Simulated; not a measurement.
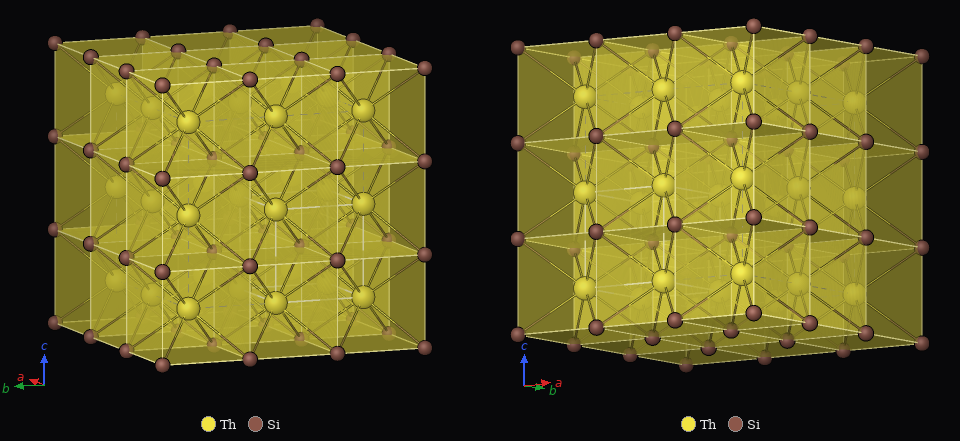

Polyhedra are drawn about Th (bonds: Si–Th below 3.8 Å); other atoms are plain spheres. Two views of the same piece.

The compound is ThSi (space group Pm-3m, No. 221), taken as the input geometry of an electronic-structure calculation (not necessarily at equilibrium); the starting structure was generated, so it need not be a known form of this composition.

Sharing among the drawn polyhedra:

| site | polyhedron | corner-sharing neighbours | edge-sharing | face-sharing | bond (Å) |
| --- | --- | --- | --- | --- | --- |
| Th | ThSi8 cube | 8 | 12 | 6 | 3.35 |

They form a three-dimensional framework of corner-, edge- and face-sharing cubes.

The PBE single point behind this (2 atoms in its input) took 1.2 s (wall time) on 2 threads (processor not recorded). The program was a development build.
